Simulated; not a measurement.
```cif
data_structure
_symmetry_space_group_name_H-M 'P 1'
_symmetry_Int_Tables_number 1
_cell_length_a 3.5200
_cell_length_b 3.5200
_cell_length_c 45.0100
_cell_angle_alpha 90.000
_cell_angle_beta 90.000
_cell_angle_gamma 120.000
_cell_volume 482.98
loop_
_atom_site_label
_atom_site_type_symbol
_atom_site_fract_x
_atom_site_fract_y
_atom_site_fract_z
_atom_site_occupancy
Te1 Te 0.66667 0.33333 0.20165 1
Mo1 Mo 0.33333 0.66667 0.24184 1
Te2 Te 0.66667 0.33333 0.28207 1
Te3 Te 0.33333 0.66667 0.35346 1
Mo2 Mo 0.66667 0.33333 0.39369 1
Te4 Te 0.33333 0.66667 0.43388 1
```

Theory: DFT LDA, spin-orbit coupling, plane waves, PAW.

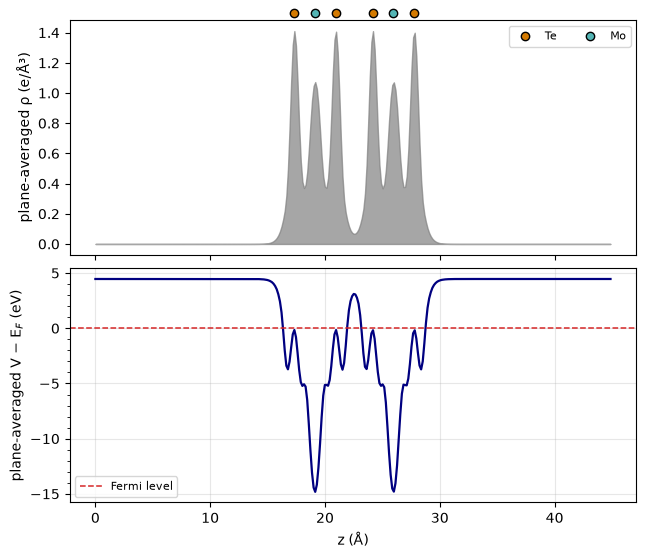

Te₂Mo. Plane average of the electrostatic potential energy of an electron and of the valence pseudo-density across the slab. Circles mark the heights of the atoms.

In a PAW calculation such maps are meaningful between the atoms, not at the nuclei.

Question: How far above the Fermi level of the calculation is the vacuum level?

Answer: 4.5 eV. The slab has a gap, so the Fermi level lies inside it and this isn't a work function in the metallic sense.

Question: What are the slab's thickness and the vacuum gap?

Answer: The outermost nuclei are 10.5 Å apart, in 6 atomic planes; the empty part of the cell is 34.6 Å wide.

Run time: the LDA single point with spin-orbit coupling behind this (6 atoms in its input) took 1.8 min on 4 threads of AMD EPYC 9R45 (Zen 5), with a peak memory of 3.8 GiB. Launch command: `dft run input.yaml --threads 4 --pin off --max-ram 12288MiB --backend cpu --events-out ev --progress --plain --runs-dir out`. The host was shared with other jobs. The program was a development build.
